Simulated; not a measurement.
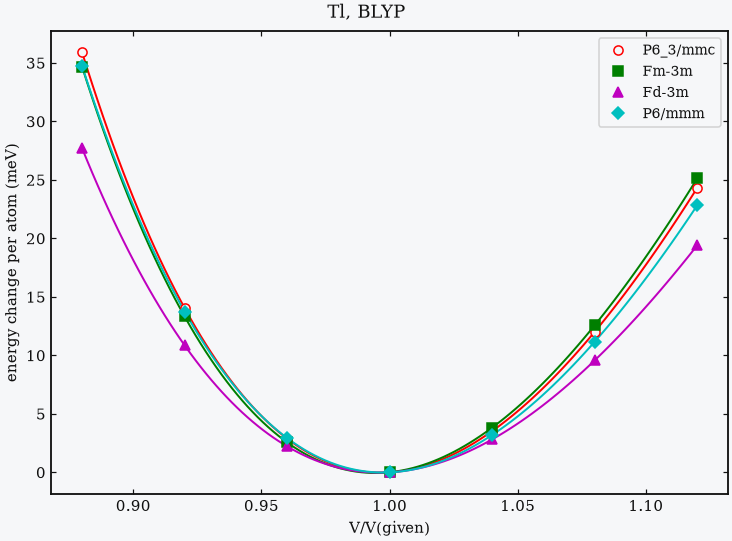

Method: plane-wave DFT, scalar-relativistic PAW made under PBE with cores redone for the functional, no dispersion; the given relaxed cell is scaled uniformly, energy at zero smearing counts from the unscaled cell, pressure at the given Fermi-Dirac smearing is positive in compression. Level: BLYP, no spin polarisation.

wave cutoff 420 eV; smearing width 0.1 eV.

Caption: Energy change per atom against V/V(given), with one curve for each structure, for Tl. Each energy curve has its own zero, so the curves don't rank the structures.

Settings that differ: P6_3/mmc: k mesh 11×11×3; Fm-3m: k mesh 12×12×12; Fd-3m: k mesh 8×8×8; P6/mmm: k mesh 7×7×10; V(given) differs: P6_3/mmc 35.37 Å³/atom, Fm-3m 35.40 Å³/atom, Fd-3m 50.76 Å³/atom, P6/mmm 35.92 Å³/atom.

The fitted equilibrium volumes, smallest first, are Fm-3m 35.21, P6_3/mmc 35.24, P6/mmm 35.83, Fd-3m 50.56 Å³/atom. The fitted bulk moduli, smallest first, are Fd-3m 10.1, P6/mmm 17.2, P6_3/mmc 18.4, Fm-3m 18.5 GPa.

Run times: 28 timed runs behind this (BLYP equation of state) took 0.51 to 4.3 s of wall time each (median 1.9 s), on 2 threads of Arm Neoverse V1 or Arm Neoverse V2 (where recorded). Some hosts were shared, and the program was a development build.
